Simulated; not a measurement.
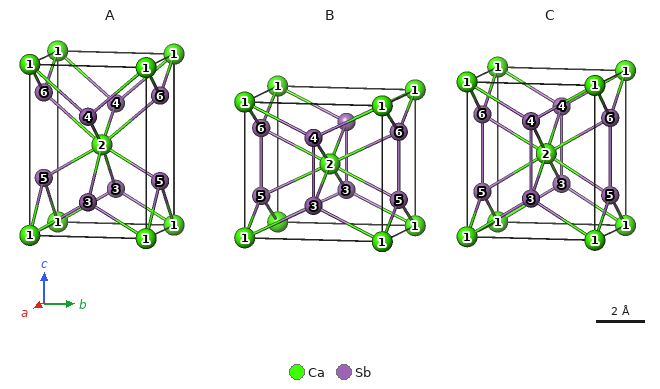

3 geometries from one relaxation of solid CaSb$_{2}$ (built on the tetragonal zirconia_137 type) (coarse preliminary run), in shuffled order. Style: ball-and-stick. Shown: the cell of the calculation, slightly off an axis.

Case: tetragonal zirconia type (P4_2/nmc, No. 137).

The calculation used DFT PBE, scalar-relativistic, plane waves, PAW. (plane-wave cutoff 420 eV; k-point mesh 4 × 4 × 4; occupations gaussian; smearing width 0.1 eV; no spin polarisation; cell and atoms relaxed; force threshold 0.04 eV/Å; at most 70 steps)

### Order the frames from highest to lowest energy.

A, C, B. They are steps 0, 5, 13, at +300 meV per atom, +68.6 meV per atom relative to the last. The energy falls by 300 meV per atom in 10 accepted moves (13 points after the start). Largest force component: 1.4 eV/Å at the start, 0.0003 eV/Å at the end. The pressure goes from 5.03 to 0.27 GPa. The line search rejected the trial step at point 8 of the run, counted from 0. The SCF was repeated twice at an unchanged geometry on a basis and grid sized afresh for the cell, which shifted the energy by 14.5 meV per atom at most. The largest moves relative to the cell, 0.27 Å, are those of Sb3, Sb4, Sb5 and Sb6. Sb5 goes along −c. Ca stays in place. The drawn cell changes as follows: a = b 5.019 → 5.934 Å (+18.2 %), c 7.225 → 5.739 Å (−20.6 %); the volume changes by +11.0 %. Near-neighbour distances that change, for instance: Sb3–Sb4 3.613 → 2.869 Å, Ca1–Sb3 2.907 → 3.296 Å, Ca1–Sb4 3.302 → 3.295 Å. Bond angles that change, for instance: Ca2–Sb3–Ca2 98.9° → 128.4°, Ca1–Sb3–Ca1 119.4° → 128.4°, Ca1–Sb3–Ca2 109.1° → 100.9°. The space group (tolerance 0.01 Å) goes from P4_2/nmc (No. 137) to I4/mmm (No. 139). Cost: 45 s on 1 thread of AMD EPYC 9R45 96-Core Processor (Zen 5) (shared host), peak memory 0.56 GiB.
